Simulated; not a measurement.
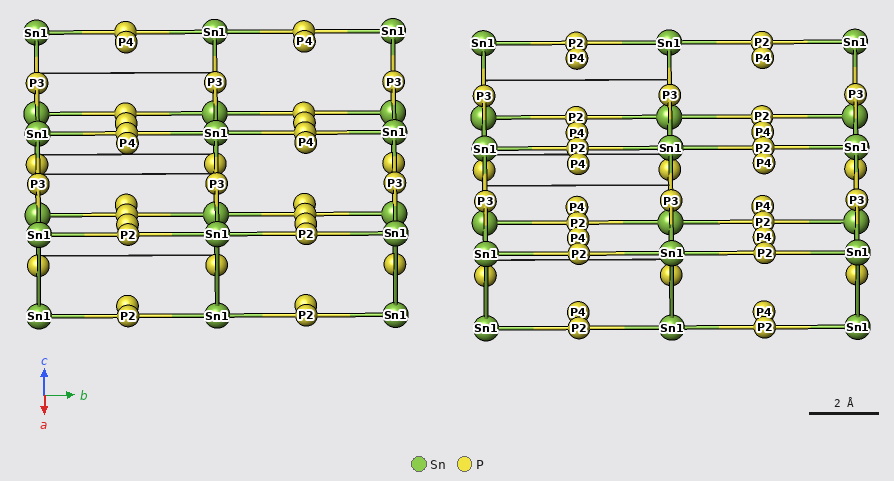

Two geometries of crystalline SnP₃ (a generated structure, set up in P4/mmm) (coarse preliminary run), drawn at one scale. One is the start of a relaxation, the other its converged end. The picture is a ball-and-stick view of the cell of the calculation, repeated 2 × 2 × 2 with one cell outlined, seen from a free direction.

Computed with an electronic-structure code, DFT PBE, scalar-relativistic, plane waves, PAW. Set-up: plane-wave cutoff 420 eV; k-point mesh 4 × 4 × 6; occupations gaussian; smearing width 0.1 eV; no spin polarisation; cell and atoms relaxed; force threshold 0.04 eV/Å; at most 70 steps.

Q: Which geometry has the lower energy?

A: The right one is the relaxed one. No atom moves by more than 0.005 Å relative to the cell. The volume changes by −0.9 %, with a = b 5.196 → 5.414 Å (+4.2 %), c 2.882 → 2.631 Å (−8.7 %). Among the contacts that change: Sn1–Sn1 2.882 → 2.631 Å, Sn1–P2 2.598 → 2.707 Å. The space group stays P4/mmm (No. 123). The energy falls by 44.0 meV per atom in 6 accepted moves (9 points after the start). All forces vanish by symmetry, so only the cell relaxes. The pressure goes from −0.83 to −0.18 GPa. The line search rejected the trial steps at points 4, 7 of the run, counted from 0. The SCF was repeated once at an unchanged geometry on a basis and grid sized afresh for the cell, which shifted the energy by 0.2 meV per atom at most. Cost: 65 s on 1 thread of Intel(R) Xeon(R) Processor @ 2.50GHz (Skylake/Cascade Lake), on a shared host, peak memory 0.39 GiB.
